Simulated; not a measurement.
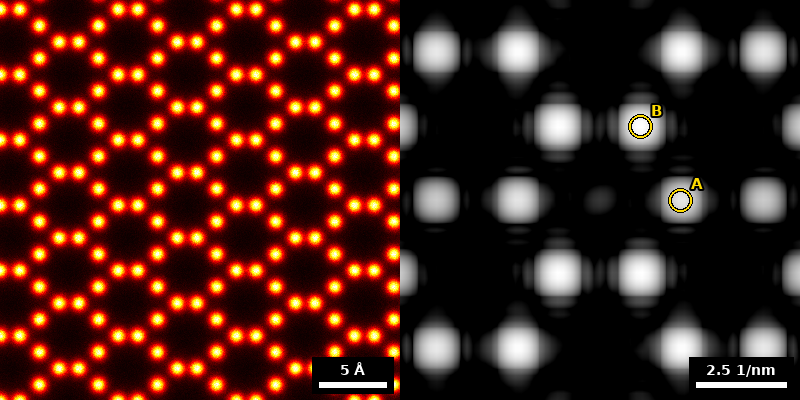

HAADF-like image of Rb (P6_3/mmc, No. 194) along [101]. The image is simulated as a sum over atoms of Z^1.7, blurred by a 0.87 Å probe (no channelling). The probe carries 25 % of its weight in a tail 2.5 times as wide. Shot noise was added. Atomic positions: the geometry relaxed with DFT, BLYP, plane waves (420 eV) with PAW, scalar-relativistic; the starting structure was generated, so it need not be a known form of this composition.

The right panel is the modulus of the image's Fourier transform on a logarithmic scale.

a = 5.116 Å, b = 5.116 Å, c = 16.880 Å, α = 90.00°, β = 90.00°, γ = 120.00°

Question: Index the marked spots and give their plane spacings (the zone axis points at the viewer; indices equivalent by symmetry, or all signs reversed, are as good).

Answer: A: (0 -1 0), d = 4.43 Å; B: (1 -1 -1), d = 4.29 Å. A and B enclose 61°, and every spot obeys the zone law hu + kv + lw = 0 for [101].

The BLYP relaxation behind this (4 atoms in its input) needed 30 s on 2 threads (processor not recorded). The program was a development build.
